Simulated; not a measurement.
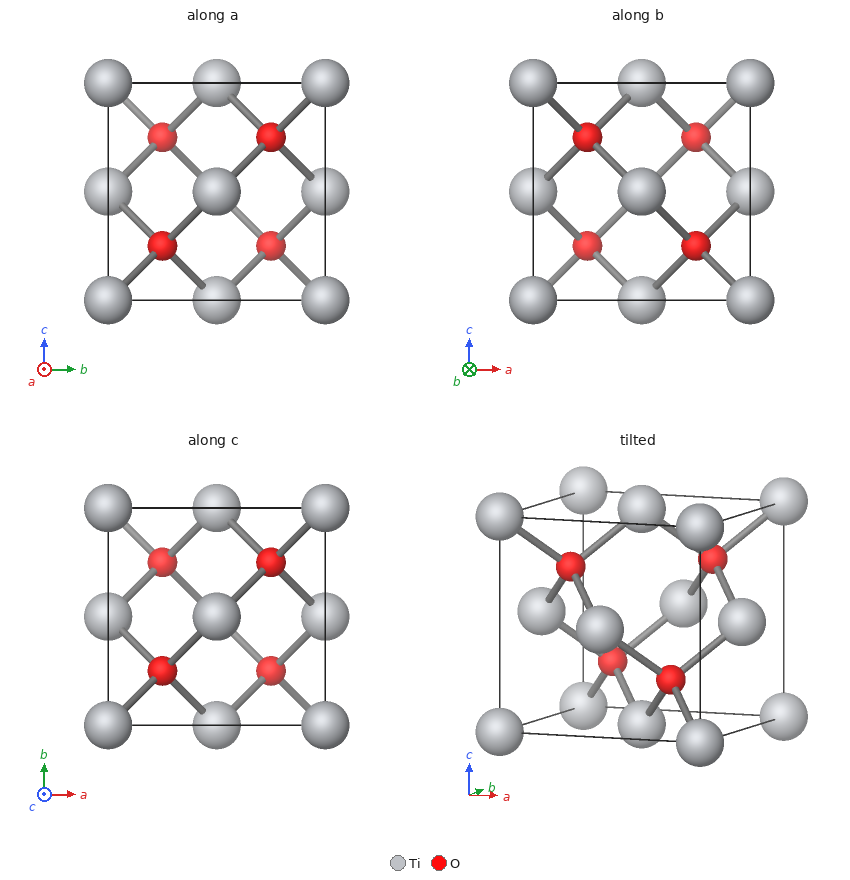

View along the a axis, along the b axis, along the c axis and slightly off an axis, drawn as a ball-and-stick model. Atoms at the boundary of the conventional unit cell (the box) are drawn once for each face, edge or corner they touch.

Lattice parameters: a = 4.870 Å, b = 4.870 Å, c = 4.870 Å, α = 90.00°, β = 90.00°, γ = 90.00°.

Transcribe the picture into a table of Wyckoff sites.

Space group F-43m (No. 216).
```tsv
atom	site	x	y	z
Ti	4a	0.0000	0.0000	0.0000
O	4d	0.2500	0.2500	0.7500
```

The model was built from a structure type filled with these elements by a generator (whether the compound takes this form wasn't checked). The cell was then strained or its atoms displaced on purpose. An electronic-structure calculation with the program was run on it.

At this level of theory the run's own cell isn't at rest (stretched, at -5 GPa), so its distances can differ from those at equilibrium, the more so the softer the solid.

Cost: the PBE+U single point behind this (2 atoms in its input) needed 9.7 s on 2 threads of Arm Neoverse V1, with a peak memory of 0.37 GiB. The host was shared with other jobs. The program was a development build.
